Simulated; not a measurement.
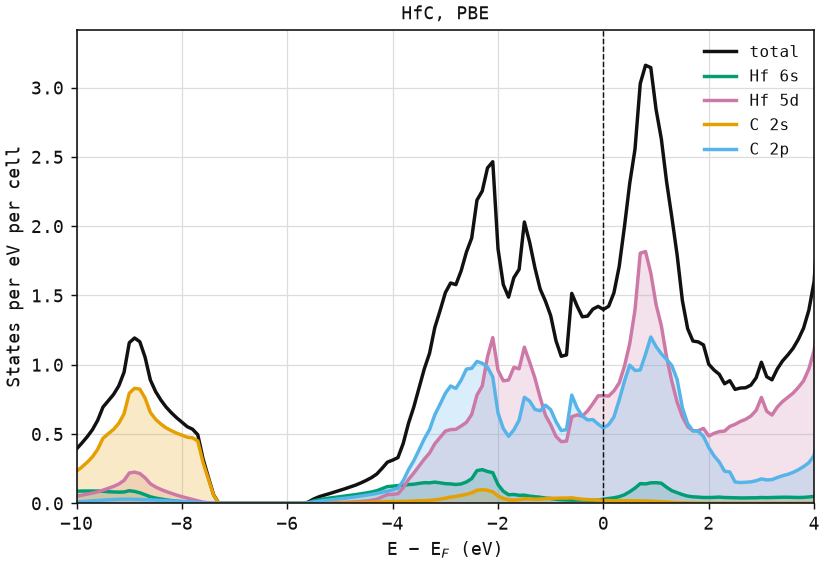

Describe the figure.

Density of states of HfC, space group P6/mmm (No. 191), 2 atoms in the cell. Level of theory: DFT PBE, scalar-relativistic, plane waves, PAW, no spin polarisation, 24×24×12 k mesh. Energies are counted from the Fermi level. The partial curves are projected on Löwdin-orthogonalised atomic shells.

It is a metal. The density of states at the Fermi level is about 1.4 per eV and cell (mean within 0.25 eV), or 0.72 per atom. By projected weight, the states within 0.3 eV of the Fermi level are Hf 5d (55 %) and C 2p (40 %). The tallest peak in the window is at 0.8 eV; by projected weight it is Hf 5d (55 %) and C 2p (35 %).

The structure is an invented one, so it need not be a known or stable phase. Spin-orbit coupling is left out, which matters for Hf.

Timing: the PBE single point behind this (2 atoms in its input) took 32 s on one thread of Intel Xeon Platinum 8488C (Sapphire Rapids), with a peak memory of 0.66 GiB. The host was shared, and the program was a development build.
